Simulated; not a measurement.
## Run report: Al$_{47}$GaN$_{48}$, geometry relaxation (part 2 of 2)

Al$_{47}$GaN$_{48}$ (defect cell, 96 atoms in the cell); DFT, PBEsol, PAW, plane waves; cutoff 420 eV, 1×1×1 k-mesh, Fermi–Dirac smearing of 0.01 eV.

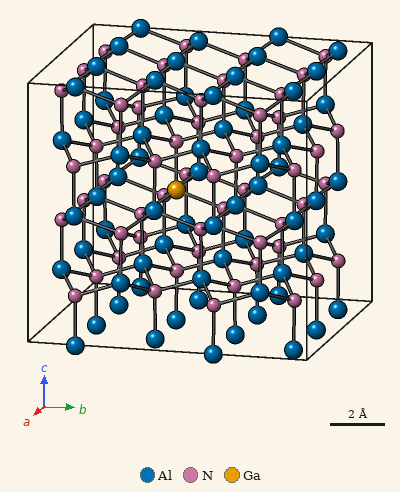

Fig. 1: The input geometry (ball-and-stick view of the cell of the calculation, seen slightly off an axis).

### Output, continued
```
--- Forces (eV/Å), atoms counted from 1 ---
  atom   1  Al     0.00133816    -0.00256589    -0.00810251
  atom   2  Al     0.00030227     0.00404984     0.00010720
  atom   3  Al     0.02554571     0.01782168     0.00021447
  atom   4  Al     0.00575874     0.01081900     0.00351505
  atom   5  Al     0.00628654    -0.01384612    -0.00152679
  atom   6  Al     0.00647895     0.01943869    -0.00288227
  atom   7  Al     0.02223921     0.01282800    -0.00304487
  atom   8  Al     0.00417623     0.01209073    -0.00637976
  atom   9  Al    -0.00559785    -0.00748934    -0.00745617
  atom  10  Al     0.00740607    -0.01352744    -0.00630497
  atom  11  Al     0.01219586    -0.01177384    -0.00258184
  atom  12  Al     0.00037867    -0.00222679    -0.01700763
  atom  13  Al    -0.00583107     0.00166398     0.01358313
  atom  14  Al    -0.00258979     0.01614867    -0.00136650
  atom  15  Al    -0.02506190     0.01710007    -0.00035335
  atom  16  Al    -0.00661898     0.01145251    -0.00841788
  atom  17  Al    -0.01204839    -0.01902351    -0.01220572
  atom  18  Al     0.00072969    -0.01850899     0.00142671
  atom  19  Al     0.00120675    -0.00934069    -0.00981647
  atom  20  Al     0.01397283    -0.00182206    -0.00061374
  atom  21  Al     0.01724392    -0.00399546     0.00177979
  atom  22  Al    -0.02257408    -0.01002014    -0.00520442
  atom  23  Al    -0.01197704    -0.00432531    -0.00540575
  atom  24  Al    -0.00279059     0.00113942     0.00124001
  atom  25  Al     0.00874677    -0.00636187    -0.00212523
  atom  26  Al    -0.00036784     0.00287793     0.00516366
  atom  27  Al     0.00024874    -0.00245994    -0.00139070
  atom  28  Al     0.00008268    -0.00182623    -0.00208621
  atom  29  Al    -0.01448146     0.00123133    -0.00179459
  atom  30  Al     0.00149053     0.00707333    -0.00198946
  atom  31  Al    -0.00537129     0.00760639    -0.00773759
  atom  32  Al    -0.00176740    -0.01894526     0.01102717
  atom  33  Al    -0.00089122    -0.01090458    -0.00582765
  atom  34  Al     0.00318285     0.01820310     0.00716406
  atom  35  Al    -0.00302060     0.02727414     0.02060054
  atom  36  Al     0.00246779     0.00754115    -0.00385455
  atom  37  Al     0.00506484    -0.00497584     0.02455584
  atom  38  Al     0.00716014    -0.01803595     0.00533447
  atom  39  Al     0.02482452     0.00469659     0.02514498
  atom  40  Al     0.01333933     0.00844972    -0.00395188
  atom  41  Al    -0.00213268     0.00910300    -0.00252966
  atom  42  Al    -0.00370733     0.00538216    -0.00784645
  atom  43  Al     0.00479146    -0.01254337     0.01890611
  atom  44  Al     0.00282563    -0.00709661    -0.01108346
  atom  45  Al    -0.01253839    -0.00280071     0.02744314
  atom  46  Al    -0.00259358    -0.00255947    -0.00151858
  atom  47  Al    -0.00040104    -0.01745759     0.02917088
  atom  48  N     -0.00422362    -0.00809791    -0.00202775
  atom  49  N      0.00181787    -0.01317111     0.00528091
  atom  50  N     -0.00164511    -0.00309996     0.00320614
  atom  51  N     -0.00100545    -0.01549008     0.00474044
  atom  52  N      0.00193877    -0.01908149    -0.00393004
  atom  53  N     -0.00673343    -0.00744976     0.00157000
  atom  54  N     -0.01168323     0.01968953    -0.00057904
  atom  55  N      0.00101417     0.00660676     0.01008958
  atom  56  N     -0.00495963    -0.00082112    -0.01423287
  atom  57  N      0.00434917     0.00152395     0.02323991
  atom  58  N      0.01082314    -0.01491875    -0.02625148
  atom  59  N      0.00479738     0.00081148    -0.00396352
  atom  60  N      0.00676139     0.00025878    -0.00690490
  atom  61  N     -0.00977920     0.01143315     0.00983888
  atom  62  N     -0.01417017     0.01678686    -0.00154251
  atom  63  N     -0.00803851     0.00622944     0.00709102
  atom  64  N     -0.01835001     0.00248012    -0.00072660
  atom  65  N      0.00404307    -0.00754700     0.01043351
  atom  66  N      0.00787154     0.00843819     0.00185199
  atom  67  N      0.00572898     0.00728683    -0.00632371
  atom  68  N      0.00631752     0.00168783    -0.01229274
  atom  69  N     -0.00119840     0.00053639     0.00160914
  atom  70  N      0.00200079     0.01219858    -0.01761582
  atom  71  N      0.00565649     0.01068242    -0.00297641
  atom  72  N     -0.01137699     0.01637096     0.00658955
  atom  73  N     -0.00253515     0.00051864    -0.00552429
  atom  74  N     -0.00566975    -0.01661313    -0.00033606
  atom  75  N     -0.01116168    -0.01918738     0.00284617
  atom  76  N     -0.00330826     0.00706662    -0.00274423
  atom  77  N      0.00433031    -0.00157666    -0.00775971
  atom  78  N     -0.01248244    -0.01931311     0.01312773
  atom  79  N     -0.01001992    -0.01660688     0.01157350
  atom  80  N     -0.00714554    -0.00543565    -0.00189913
  atom  81  N     -0.00611048    -0.00444987    -0.00244484
  atom  82  N     -0.00023131     0.00471851    -0.00029044
  atom  83  N     -0.00827620     0.00369552    -0.00528358
  atom  84  N      0.01703855    -0.00038025    -0.00301925
  atom  85  N     -0.00175590    -0.00238097    -0.01832402
  atom  86  N     -0.00234337    -0.00620670     0.01124637
  atom  87  N      0.00321675    -0.02804445     0.00126222
  atom  88  N      0.00801999     0.00421883     0.00892236
  atom  89  N      0.00391248    -0.00795688    -0.00203543
  atom  90  N     -0.00542185     0.01883216     0.00794106
  atom  91  N     -0.00850760     0.02274201    -0.02292494
  atom  92  N     -0.00452518    -0.00152196     0.00728998
  atom  93  N      0.00516224     0.00288049    -0.00288926
  atom  94  N      0.00697963     0.01017486     0.01099093
  atom  95  N      0.01488834     0.02582275    -0.00642467
  atom  96  Ga    -0.00114836    -0.00389194    -0.02313415
  max |Σ_I F_I| component: 3.11e-4 eV/Å
--- Band table (eV) ---
  k-point 0: bands = ["-7.8903", "-7.5144", "-7.4389", "-7.3953", "-7.0992", "-7.0669", "-6.9922", "-6.8797", "-6.7510", "-6.7228", ... 83 levels left out ..., "3.1481", "3.3750", "3.4217", "3.4500", "3.4617", "3.5717", "3.6223", "3.6592", "3.7114", "3.7667", "3.8058", "3.8137", "3.9292", "4.0113", "4.0944", "4.1063", "4.1268", "4.1664", "4.3892", "4.4066", "4.5182", "4.5351", "4.5479", "4.5766", "4.5956", "4.6800", "4.6859", "4.7027", "4.7377",
      "4.7547", "4.7808", "4.8009", "4.8120", "4.8509", "4.8626", "4.8939", "4.9267", "4.9796", "5.0256", "5.0697", "5.0929", "5.1671", "5.2111", "5.2744", "5.3646", "5.4037", "5.4145", "5.4280", "5.4365", "5.4581", "5.4730", "5.5235", "5.5382", "5.5527", "5.5794", "5.5850", "5.6028", "5.6607", "5.6788", "5.7317", "5.7738", "5.7930", "5.7997", "5.8067", "5.8224", "5.8366", "5.8437", "5.8709", "5.9072",
      "5.9670", "5.9799", "6.0202", "6.0590", "6.0927", "6.1198", "6.1223", "6.1540", "6.2052", "6.2118", "6.2145", "6.2287", "6.2332", "6.2417", "6.2543", "6.2601", "6.2695", "6.2884", "6.2983", "6.3115", "6.3263", "6.3399", "6.3606", "6.3772", "6.4238", "6.4322", "6.4581", "6.5553", "6.5714", "6.6003", "6.6200", "6.7426", "6.8055", "6.8442", "6.9242", "11.9243", "12.1687", "12.2834", "12.3378", "12.4382",
      "12.4865", "12.5797", "12.6466", "12.6781", "12.8571", "12.9400", "12.9450", "13.0165", "13.0669", "13.0792", "13.0910", "13.1164", "13.1458", "13.1659", "13.2314", "13.2441", "13.2760", "13.2948", "13.3032", "13.3285", "13.3613", "13.3767", "13.4114", "13.4296", "13.4704", "13.6372", "13.6708", "13.7103", "13.8039", "13.9889", "14.0410", "14.0923", "14.1357", "14.1766", "14.1865", "14.2676", "14.2866", "14.3065", "14.4513", "14.7968",
      "14.8947", "14.9259", "15.0174", "15.1379", "15.2071", "15.2788", "15.3639", "15.4459", "15.5184", "15.5388", "15.5510", "15.5949", "15.6464", "15.6898", "15.7871", "15.8274", "15.8639", "15.9269", "15.9457", "15.9585", "15.9688", "15.9992", "16.0129", "16.0503", "16.0631", "16.0645", "16.0828", "16.3148", "16.4369", "16.4991", "16.5519", "16.5897", "16.6559", "16.6615", "16.7192", "16.7457", "16.8130", "16.8547", "16.8824", "16.8976",
      "16.9149", "16.9273", "16.9331", "16.9519", "16.9714", "16.9883", "17.0205", "17.0573", "17.0995", "17.1153", "17.3666"]
--- Relaxed structure (4 steps of the walk, 4 accepted, 0 SCFs on fresh bases) ---
  F+E_penalty+E_count = -46702.86073438 eV   max|allowed force component| = 2.917e-2 eV/Å
  atoms:
    - { symbol: Al, position: [0.16653863739144403, 0.08306899631564406, 0.24841193407159015] }
    - { symbol: Al, position: [0.16646389780892393, 0.08309840596326229, 0.7483502229984353] }
    - { symbol: Al, position: [0.999870973571449, 0.33322686051887024, 0.24853166711828384] }
    - { symbol: Al, position: [-3.3373841815687566e-5, 0.3331634840543395, 0.7483024411163722] }
    - { symbol: Al, position: [0.49989131997677777, 0.08323550324898651, 0.24852691135245536] }
    - { symbol: Al, position: [0.4998381124341785, 0.08308653225434517, 0.7484100627504827] }
    - { symbol: Al, position: [0.3328321973202193, 0.3330621205836739, 0.24748037983412743] }
    - { symbol: Al, position: [0.3325437457861386, 0.3327704690239089, 0.7498112133410731] }
    - { symbol: Al, position: [0.16669305243055627, 0.5833154129845913, 0.2486016822575906] }
    - { symbol: Al, position: [0.16668636581572135, 0.5832592983867102, 0.7485382823901607] }
    - { symbol: Al, position: [0.9998825809359588, 0.8331286536852291, 0.248386024545052] }
    - { symbol: Al, position: [-5.424983229634455e-5, 0.8330635230380626, 0.7485165070059547] }
    - { symbol: Al, position: [0.833416801584603, 0.08304082417963589, 0.24830333903420077] }
    - { symbol: Al, position: [0.8333605323352828, 0.08298470575905302, 0.7483868571590813] }
    - { symbol: Al, position: [0.6670598908047688, 0.33296896904857487, 0.2474212201057418] }
    - { symbol: Al, position: [0.6674214546437773, 0.3326873251318848, 0.7498135525823578] }
    - { symbol: Al, position: [0.5000034754026547, 0.5836860332724807, 0.24759868410890448] }
    - { symbol: Al, position: [0.49998242898886297, 0.5839919875203345, 0.7497971716614211] }
    - { symbol: Al, position: [0.3331945902773377, 0.8333436325185992, 0.24848445718736112] }
    - { symbol: Al, position: [0.3331256144920316, 0.8332482289695443, 0.7484814533229508] }
    - { symbol: Al, position: [0.8331954627251883, 0.5832310356836496, 0.24840536577961406] }
    - { symbol: Al, position: [0.8334564809568628, 0.5832039770679741, 0.7485725145553133] }
    - { symbol: Al, position: [0.6667256259030445, 0.8332981084663599, 0.248458565163136] }
    - { symbol: Al, position: [0.6665894806577842, 0.8332091359521518, 0.7484076665951139] }
    - { symbol: Al, position: [0.999886413628999, 0.16659031087152332, 0.49828225951832394] }
    - { symbol: Al, position: [2.5332743225504833e-5, 0.1666263525840377, 0.9983636522949221] }
    - { symbol: Al, position: [0.3328821620739128, 0.16588861704087504, 0.498500799176713] }
    - { symbol: Al, position: [0.3331843660878286, 0.16623520533290498, -0.0014377431657889412] }
    - { symbol: Al, position: [0.16624108423189154, 0.4166353941569353, 0.49861936549140584] }
    - { symbol: Al, position: [0.16640846372725193, 0.4167121269771844, -0.0013672074309459344] }
    - { symbol: Al, position: [5.052708209056975e-5, 0.6664038354885419, 0.49844939139578986] }
    - { symbol: Al, position: [-7.149296426852999e-6, 0.6665914022476905, 0.9985261941036198] }
    - { symbol: Al, position: [0.6670294447165546, 0.1658701472076413, 0.49849864168467817] }
    - { symbol: Al, position: [0.6666559156216924, 0.1661223828131125, -0.0014524011800023117] }
    - { symbol: Al, position: [0.5000330081795789, 0.4164544640946554, -0.0015595081047306348] }
    - { symbol: Al, position: [0.3328960568228971, 0.6672042748176104, 0.4986230340676713] }
    - { symbol: Al, position: [0.3330132181837698, 0.6667501991015318, 0.9985563171226007] }
    - { symbol: Al, position: [0.16631362883654946, 0.916528559361394, 0.49834452391809264] }
    - { symbol: Al, position: [0.16642542287452167, 0.9164819531215188, 0.9982888465898343] }
    - { symbol: Al, position: [0.833913210951798, 0.4165780304967376, 0.4985782936847797] }
    - { symbol: Al, position: [0.8337165808414679, 0.416608496202677, -0.0014233954737524913] }
    - { symbol: Al, position: [0.6672087757407666, 0.6671587960991933, 0.49867322212515286] }
    - { symbol: Al, position: [0.666848256194256, 0.6667490106182515, 0.9984514679848759] }
    - { symbol: Al, position: [0.49991027653939785, 0.9165411508248661, 0.4984473168786338] }
    - { symbol: Al, position: [0.49996823984208394, 0.9164993356973044, 0.998369265258911] }
    - { symbol: Al, position: [0.8335376222226898, 0.916453422315556, 0.498427535520076] }
    - { symbol: Al, position: [0.8332921166247494, 0.9165677441921742, 0.9982245464967938] }
    - { symbol: N, position: [-2.1378639274385822e-7, 0.16662566550186875, 0.1893861849190202] }
    - { symbol: N, position: [0.9998776985221551, 0.1665590292132921, 0.6892859069209377] }
    - { symbol: N, position: [0.3332111619340532, 0.16619896608957452, 0.18920484992506734] }
    - { symbol: N, position: [0.33318778367985386, 0.166598718482787, 0.6894750065449309] }
    - { symbol: N, position: [0.1662544070690988, 0.4168602803383984, 0.1892713470577195] }
    - { symbol: N, position: [0.1667937411522242, 0.41657552286703237, 0.6895481226253377] }
    - { symbol: N, position: [1.0000128245577686, 0.6664371434720073, 0.18949866238398524] }
    - { symbol: N, position: [2.5010652474164022e-5, 0.666438853882437, 0.6893556966291784] }
    - { symbol: N, position: [0.6666924221455569, 0.1661093767606555, 0.1892753059433109] }
    - { symbol: N, position: [0.6666153905119059, 0.16644121332562892, 0.6894058983104467] }
    - { symbol: N, position: [0.4999315660462568, 0.4166309773639769, 0.18962115691710493] }
    - { symbol: N, position: [0.4999880502520678, 0.41649537460322167, 0.6953581973149835] }
    - { symbol: N, position: [0.332943982451076, 0.6668061463971829, 0.18930628046611764] }
    - { symbol: N, position: [0.3334300714281803, 0.666510464270794, 0.6895197728601513] }
    - { symbol: N, position: [0.16653674368604812, 0.916434763757008, 0.18929453025215232] }
    - { symbol: N, position: [0.1665252875201905, 0.9164416562337244, 0.6893559833160372] }
    - { symbol: N, position: [0.833702469694082, 0.41668294386516797, 0.1891828270122143] }
    - { symbol: N, position: [0.8331953690209064, 0.4165411546187271, 0.6894862667366048] }
    - { symbol: N, position: [0.66692982398007, 0.6667574567171779, 0.1891550745352215] }
    - { symbol: N, position: [0.6666458570983814, 0.6664624928948035, 0.6896356764224376] }
    - { symbol: N, position: [0.49993855446982266, 0.9165304554109428, 0.18949619859984312] }
    - { symbol: N, position: [0.49988241045168796, 0.9164637810465178, 0.6894106425922238] }
    - { symbol: N, position: [0.8333688119967382, 0.9164324500682359, 0.18930538032524988] }
    - { symbol: N, position: [0.8333128232557677, 0.9163467231853594, 0.6894574664597612] }
    - { symbol: N, position: [0.16630452863246367, 0.08281999827298013, 0.43932142385158696] }
    - { symbol: N, position: [0.16650518172912368, 0.08310831647580989, 0.9392914610819999] }
    - { symbol: N, position: [8.339161655936676e-5, 0.33327334812062887, 0.43945895590608025] }
    - { symbol: N, position: [1.000115205624475, 0.3332678666669449, 0.9391837715604554] }
    - { symbol: N, position: [0.499937264801794, 0.08320993137763422, 0.4395811995225055] }
    - { symbol: N, position: [0.4998880113856182, 0.08313068394893157, 0.9393303154029394] }
    - { symbol: N, position: [0.32975315727042587, 0.3313674453784344, 0.43779444049573424] }
    - { symbol: N, position: [0.33299150008198936, 0.33304746715253497, 0.9403436912388338] }
    - { symbol: N, position: [0.1668199274415565, 0.5832345971174583, 0.4396358581888185] }
    - { symbol: N, position: [0.1666085011635482, 0.5832997810412792, 0.9393663926363682] }
    - { symbol: N, position: [0.9999198888414601, 0.8329304516365775, 0.43938274438792074] }
    - { symbol: N, position: [-8.764057107494789e-5, 0.8331134960970416, 0.9393772225123965] }
    - { symbol: N, position: [0.8335345301805345, 0.08282157609626116, 0.4393330871342114] }
    - { symbol: N, position: [0.8334166253197746, 0.08316203868416591, 0.93938559677675] }
    - { symbol: N, position: [0.6703959017446725, 0.33128684404931363, 0.43776467265468044] }
    - { symbol: N, position: [0.6670698056785742, 0.3330342440521534, 0.940396768057678] }
    - { symbol: N, position: [0.5000027466939112, 0.5870487532401606, 0.4379356553832784] }
    - { symbol: N, position: [0.49990816357799833, 0.5835947013099486, 0.9403788076786468] }
    - { symbol: N, position: [0.33304261913696115, 0.833565172021264, 0.4394048198217559] }
    - { symbol: N, position: [0.33323247472504897, 0.8332108977958265, 0.9394467717957689] }
    - { symbol: N, position: [0.8333019768413285, 0.5831751138005207, 0.43947844409372583] }
    - { symbol: N, position: [0.8333562912686902, 0.5832216317423614, 0.9394088760154636] }
    - { symbol: N, position: [0.6668013005525093, 0.833548524896375, 0.4394060108179256] }
    - { symbol: N, position: [0.6665489762679417, 0.8332009037659615, 0.9393112722636925] }
    - { symbol: Ga, position: [0.5000965491631392, 0.4165881696011233, 0.4996737116563122] }
--- Löwdin populations: 96 sites ---
  site symbol       q [e]
     0     Al      1.9246
     1     Al      1.9255
     2     Al      1.9239
     3     Al      1.9254
     4     Al      1.9246
     5     Al      1.9252
     6     Al      1.9201
     7     Al      1.9194
     8     Al      1.9241
     9     Al      1.9249
    10     Al      1.9250
    11     Al      1.9249
    12     Al      1.9245
    13     Al      1.9255
    14     Al      1.9200
    15     Al      1.9198
    16     Al      1.9198
    17     Al      1.9193
    18     Al      1.9245
    19     Al      1.9254
    20     Al      1.9243
    21     Al      1.9248
    22     Al      1.9245
    23     Al      1.9251
    24     Al      1.9239
    25     Al      1.9245
    26     Al      1.9207
    27     Al      1.9245
    28     Al      1.9207
    29     Al      1.9244
    30     Al      1.9251
    31     Al      1.9247
    32     Al      1.9204
    33     Al      1.9248
    34     Al      1.9227
    35     Al      1.9206
    36     Al      1.9244
    37     Al      1.9250
    38     Al      1.9247
    39     Al      1.9209
    40     Al      1.9244
    41     Al      1.9210
    42     Al      1.9243
    43     Al      1.9244
    44     Al      1.9247
    45     Al      1.9252
    46     Al      1.9248
    47      N      6.0096
    48      N      6.0097
    49      N      6.0110
    50      N      6.0095
    51      N      6.0111
    52      N      6.0097
    53      N      6.0101
    54      N      6.0102
    55      N      6.0109
    56      N      6.0093
    57      N      6.0082
    58      N      5.9430
    59      N      6.0110
    60      N      6.0098
    61      N      6.0099
    62      N      6.0099
    63      N      6.0114
    64      N      6.0096
    65      N      6.0111
    66      N      6.0097
    67      N      6.0095
    68      N      6.0099
    69      N      6.0101
    70      N      6.0100
    71      N      6.0112
    72      N      6.0101
    73      N      6.0118
    74      N      6.0104
    75      N      6.0099
    76      N      6.0102
    77      N      5.9403
    78      N      6.0112
    79      N      6.0101
    80      N      6.0103
    81      N      6.0103
    82      N      6.0105
    83      N      6.0110
    84      N      6.0102
    85      N      5.9403
    86      N      6.0111
    87      N      5.9400
    88      N      6.0112
    89      N      6.0110
    90      N      6.0102
    91      N      6.0097
    92      N      6.0101
    93      N      6.0108
    94      N      6.0104
    95     Ga     12.2839
  spilling = 0.007851 (of n_electrons = 394.000000)
```

### Results in brief

```json
{"quantity": "outcome", "value": "converged"}
{"quantity": "electrons treated", "value": "394"}
{"quantity": "free energy", "value": "−46702.8607 eV"}
{"quantity": "Fermi energy", "value": "9.424 eV"}
{"quantity": "largest force (length of the vector) at the end", "value": "0.036 eV/Å"}
{"quantity": "hardware", "value": "7 CPU threads, shared host"}
{"quantity": "wall time", "value": "43 s (CPU time 4.5 min)"}
{"quantity": "peak memory", "value": "2 GiB"}
```

### Remarks

The k-point mesh may be coarse for a cell of this size, so the results may not be converged.
